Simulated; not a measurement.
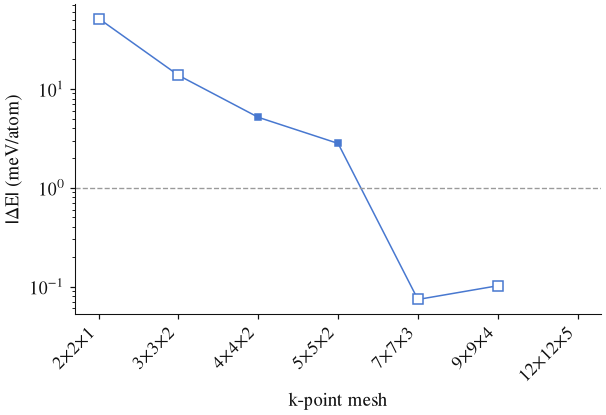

Scan of the k-point mesh.
The run: I (Cmce, 4 atoms in the cell), by DFT, LDA (PW92), plane waves (420 eV) with PAW, scalar-relativistic; Fermi–Dirac smearing of 0.05 eV.
ΔE is the free energy less its value at the densest setting, 12×12×5.
Dashed lines or grey bands mark the tolerance: 1 meV/atom.
On logarithmic panels, open markers lie below the reference value and filled ones above.

Q: From which setting is the free energy converged to 1 meV/atom?

A: The free energy is within 1 meV/atom of the densest setting's value from 7×7×3 on. It is off by 52 meV/atom at 2×2×1, 5.2 meV/atom at 4×4×2 and 2.8 meV/atom at 5×5×2.

Time and hardware: 7 timed runs behind this (inputs of 4 atoms) took 0.6 to 24 s of wall time each (median 2.3 s), on 2 threads of Arm Neoverse V2. The hosts were shared, and the program was a development build.
